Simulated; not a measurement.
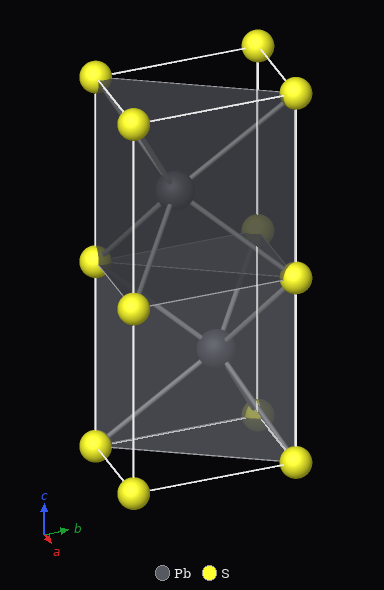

Shown here is a polyhedral view of the crystal, taken slightly off an axis. The outline marks the simulation cell.

Full input:
```yaml
crystal:
  lattice:
    - [4.1285687142, 2.89e-08, 0.0]
    - [-2.0642843821, 3.5754453733, 0.0]
    - [0.0, 0.0, 7.3562732]
  atoms:
    - { symbol: Pb, position: [0.6666666667, 0.3333333333, 0.75] }
    - { symbol: Pb, position: [0.3333333333, 0.6666666667, 0.25] }
    - { symbol: S, position: [0.0, 0.0, 0.0] }
    - { symbol: S, position: [0.0, 0.0, 0.5] }
basis:
  ecutwfc: 500
kpoints:
  mp_grid: { grid: [12, 12, 6] }
  band_path:
    path:
      - [[0.0, 0.0, 0.0], [0.5, 0.0, 0.0], [0.33333333, 0.33333333, 0.0], [0.0, 0.0, 0.0], [0.0, 0.0, 0.5], [0.5, 0.0, 0.5], [0.33333333, 0.33333333, 0.5], [0.0, 0.0, 0.5]]
      - [[0.5, 0.0, 0.5], [0.5, 0.0, 0.0]]
      - [[0.33333333, 0.33333333, 0.5], [0.33333333, 0.33333333, 0.0]]
    npoints: 14
hamiltonian:
  xc: r2scan
scf:
  occupations: { method: gaussian, width: 0.01 }
  n_extra_bands: 10
output:
  forces: true
  stress: true
  eigenvalues: true
  populations: true
  dos: { projected: true, de: 0.02, nscf_kmesh: { grid: [15, 15, 8] } }
  bader: true
  write_density: true
  write_potential: true
  elf: true
  volumetric_format: npy
```
Run as:
```sh
dft run input.yaml --threads 1 --pin off --max-ram 3072MiB --backend cpu --events-out ev --progress --plain --runs-dir out
```

Calculation details: unnamed code, DFT r2SCAN, scalar-relativistic, plane waves, PAW; plane waves to 500 eV, a 12×12×6 grid in reciprocal space, Gaussian smearing of 0.01 eV, no spin polarisation.

### Is it conducting or gapped at this level?

A semiconductor at this level, with a gap of 0.46 eV, indirect; the smallest direct gap is 0.47 eV.

### Would the cell expand or shrink if it could?

The computed pressure is -1.0 GPa (stretched: it would shrink).

It derives from a structure type filled with these elements by a generator (whether the compound takes this form wasn't checked). Earlier steps of the study may have refined or changed the cell and positions. The program was used for an electronic-structure calculation on it.

Timing: a run of the r2SCAN single point behind this (4 atoms in its input) took 50 s on one thread of Intel Xeon 6975P-C (Granite Rapids), with a peak memory of 0.81 GiB. The host was shared with other jobs. The program was a development build.
